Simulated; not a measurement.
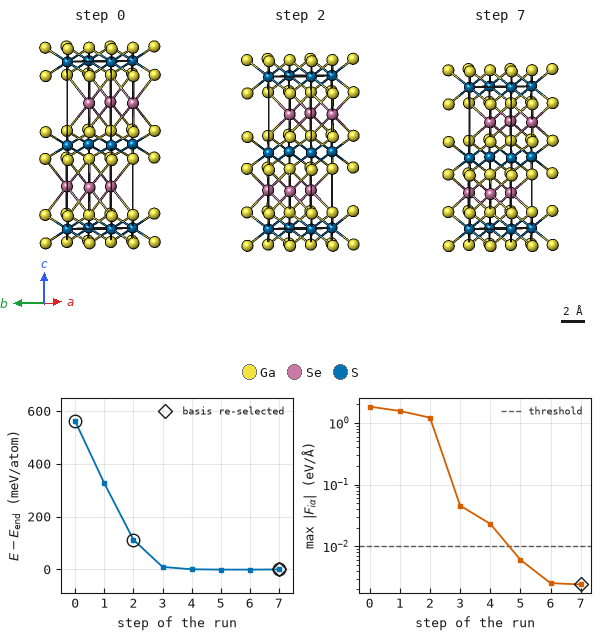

Frames of a relaxation of solid Ga$_{2}$SeS (built on the Ca2IN-194 type type), marked on the history of the run. A ball-and-stick model of the cell of the calculation, seen from a free direction.

Theory: DFT, PBEsol, plane waves, PAW. Settings: plane-wave cutoff 420 eV; k-point mesh 6 × 6 × 2; occupations fermi dirac; smearing width 0.03 eV; no spin polarisation; cell and atoms relaxed; force threshold 0.01 eV/Å; at most 120 steps.

What happens along the run?

The largest moves relative to the cell, 0.44 Å, are those of Ga atoms. Se and S stay in place. The volume changes by −22.8 %, with a = b 3.900 → 3.720 Å (−4.6 %), c 14.866 → 12.607 Å (−15.2 %). Near-neighbour distances that change, for instance: Ga–Se 3.359 → 2.722 Å, Ga–S 2.563 → 2.608 Å. Among the angles between lasting bonds that change: Ga–S–Ga 99.1° → 91.0°, S–Ga–S 99.1° → 91.0°, Ga–S–Ga 80.9° → 89.0°. The space group stays P6_3/mmc (No. 194). After 6 accepted moves (7 points after the start) the energy has fallen by 561 meV per atom. Largest force component: 1.8 eV/Å at the start, 0.0024 eV/Å at the end. The pressure goes from −4.11 to −0.01 GPa. The SCF was repeated once at an unchanged geometry on a basis and grid sized afresh for the cell, which shifted the energy by 0.7 meV per atom at most. The run took 21 s on 4 threads of Arm Neoverse V1, on a shared host, peak memory 0.7 GiB. From step 0 to 2: Ga atoms move most (0.33 Å), volume −13.6 %, energy −448 meV per atom. From step 2 to 7: Ga atoms move most (0.13 Å), volume −10.7 %, energy −112 meV per atom.

| step | E − E(0), meV/atom | largest force component, eV/Å | pressure, GPa | volume, Å³/atom | note |
| --- | --- | --- | --- | --- | --- |
| 0 | 0.00 | 1.8290 | -4.11 | 24.473 |  |
| 1 | -234.58 | 1.5581 | -6.20 | 22.880 |  |
| 2 | -448.28 | 1.2137 | -5.92 | 21.140 |  |
| 3 | -551.12 | 0.0456 | -3.16 | 19.797 |  |
| 4 | -560.04 | 0.0231 | -1.18 | 19.191 |  |
| 5 | -561.35 | 0.0060 | 0.21 | 18.826 |  |
| 6 | -561.39 | 0.0025 | 0.00 | 18.883 |  |
| 7 | -560.66 | 0.0024 | -0.01 | 18.883 | same geometry, new basis |
